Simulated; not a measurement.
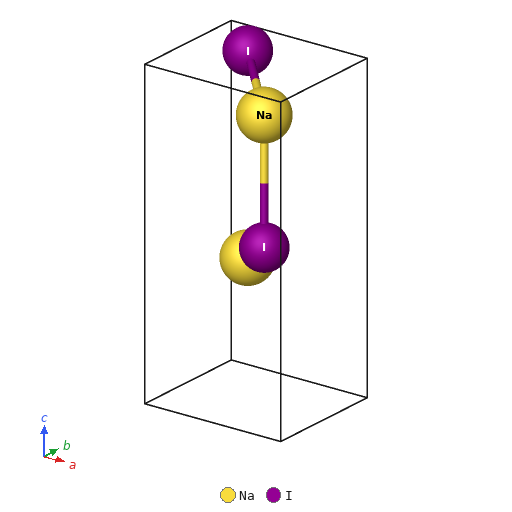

System: NaI, space group P6_3mc (No. 186) (cell built by us, not taken from a database). The picture shows the cell.

Starting cell:
```
CELL_PARAMETERS angstrom
5.15075 0.00000 0.00000
-2.57538 4.46068 0.00000
0.00000 0.00000 7.97323
ATOMIC_POSITIONS crystal
Na 0.33333 0.66667 0.38161
Na 0.66667 0.33333 0.88161
I 0.33333 0.66667 0.99153
I 0.66667 0.33333 0.49153
```

Calculation: proper piezoelectric stress tensor of an insulator from Berry phases at small strains, Voigt columns xx yy zz yz xz xy, Cartesian axes of the cell vectors; plane waves with PAW datasets, Γ-centred k mesh. Level: PBE, no spin polarisation.

- wave cutoff: 420 eV
- k mesh: 6×6×4
- occupations: fixed
- pressure: 0 GPa
- ions: relaxed
- strain amplitude: 0.002

What does the calculation give for the piezoelectric tensor e in Voigt notation?

The largest component is e33 = −0.312 C/m². Five components exceed 1 % of the largest: e15 = 0.078, e24 = 0.078, e31 = 0.105, e32 = 0.105, e33 = −0.312 C/m².

```csv
,xx,yy,zz,yz,xz,xy
x,0.000,0.000,0.000,0.000,0.078,0.000
y,0.000,0.000,0.000,0.078,0.000,0.000
z,0.105,0.105,-0.312,0.000,0.000,0.000
```

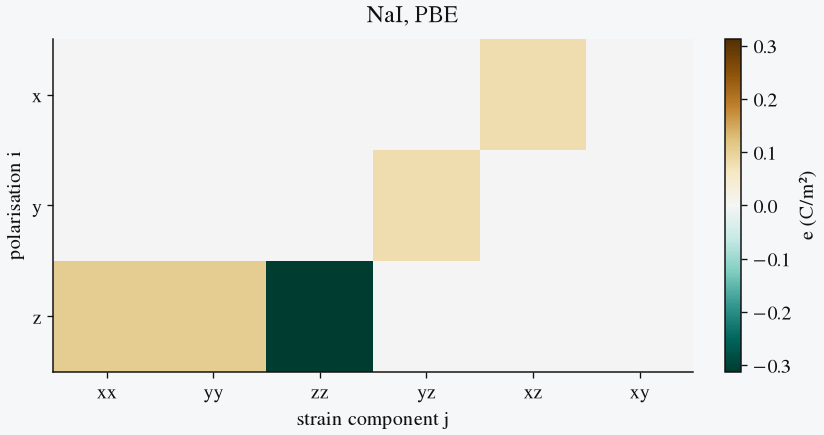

Timing: the PBE elastic-constant run behind this (4 atoms in its input) took 8.2 min on one thread of Arm Neoverse V2, with a peak memory of 0.6 GiB. Command: `dft run input.yaml --threads 1 --pin off --max-ram 2048MiB --backend cpu --events-out ev --progress --plain --runs-dir out`. The host was shared, and the program was a development build.
